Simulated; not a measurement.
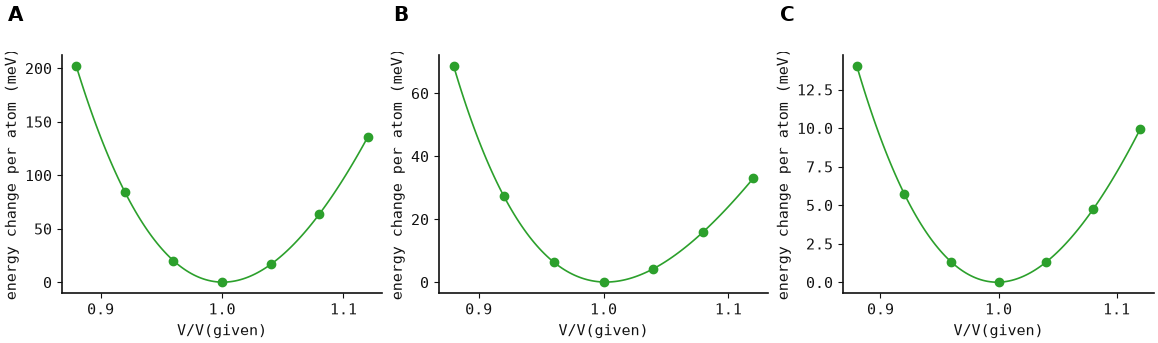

Each panel shows the energy change per atom against V/V(given) for one of these solids: Hg, Pm-3m (No. 221), 25.6 Å³/atom; K, P6/mmm (No. 191), 71.4 Å³/atom; Ta, P6_3/mmc (No. 194), 18.1 Å³/atom.

How it was computed, with an electronic-structure code: plane-wave DFT, scalar-relativistic PAW made under PBE with cores redone for the functional, no dispersion; the given relaxed cell is scaled uniformly, energy at zero smearing counts from the unscaled cell, pressure at the given Fermi-Dirac smearing is positive in compression. Level: PBEsol, no spin polarisation.

Match the panels to the solids.

A is Ta (energy change per atom from 0 meV to 202 meV, V0 18.13 Å³/atom, B0 201 GPa); B is Hg (energy change per atom from 0.00 meV to 68.53 meV, V0 25.62 Å³/atom, B0 40.6 GPa); C is K (energy change per atom from 0.00 meV to 14.01 meV, V0 71.37 Å³/atom, B0 3.64 GPa).

Run times: 21 timed runs behind this (PBEsol equation of state) needed 0.65 to 4.2 s of wall time each (median 1.6 s), on 2 threads of Arm Neoverse V1 (where recorded). Some hosts were shared, and the program was a development build.
